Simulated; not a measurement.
The input:

```
crystal:
  lattice:
    - [4.0528301093, 0.0, 0.0]
    - [0.0, 5.7315673066, 0.0]
    - [0.0, 0.0, 23.5973509599]
  atoms:
    - { symbol: Tl, position: [0.0, 0.5, 0.317832286] }
    - { symbol: Br, position: [0.5, 0.0, 0.317832286] }
    - { symbol: Tl, position: [0.0, 0.0, 0.4392774287] }
    - { symbol: Br, position: [0.5, 0.5, 0.4392774287] }
    - { symbol: Tl, position: [0.0, 0.5, 0.5607225713] }
    - { symbol: Br, position: [0.5, 0.0, 0.5607225713] }
    - { symbol: Tl, position: [0.0, 0.0, 0.682167714] }
    - { symbol: Br, position: [0.5, 0.5, 0.682167714] }
basis:
  ecutwfc: 420
kpoints:
  mp_grid: { grid: [7, 5, 1] }
hamiltonian:
  xc: pbe
scf:
  occupations: { method: gaussian, width: 0.05 }
output:
  forces: true
  eigenvalues: true
relax:
  adjacent_minimum: "off"
  f_tol: 0.02
  max_steps: 60
efield:
  axis: 3
  dipole_correction: true
  ramp_width: 0.04
```

Run as:
```bash
dft run input.yaml --threads 2 --pin off --max-ram 5632MiB --backend cpu --events-out ev --progress --plain --runs-dir out
```

What does the potential across the slab give for the band edges against vacuum?

From the vacuum level at the right face the ionisation potential is 5.75 eV and the electron affinity 3.21 eV; the left face gives the same. The slab's gap, their difference before rounding, is 2.54 eV. The two vacuum levels nearly agree, so the slab has next to no dipole along its normal. The outermost atoms are 8.4 Å apart, which leaves 15.2 Å of vacuum in a cell 23.6 Å high.

Spin-orbit coupling is left out, which matters for Tl.

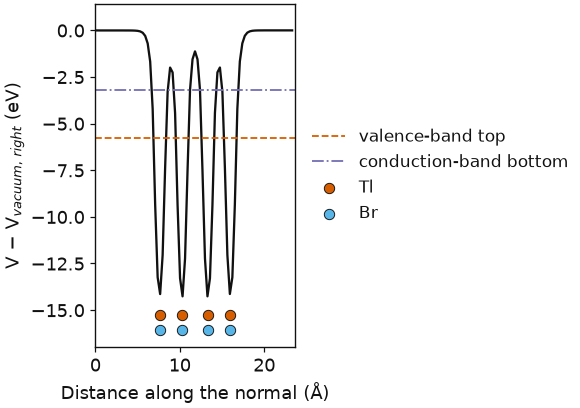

Plane-averaged electrostatic potential energy of an electron across the slab; circles at the bottom mark the heights of the atoms (positions after relaxation).

Cost: the PBE relaxation behind this (8 atoms in its input) needed 1.8 min of wall time on 2 threads of Arm Neoverse V1, with a peak memory of 0.69 GiB. The host was shared, so the time is rough. The program was a development build.
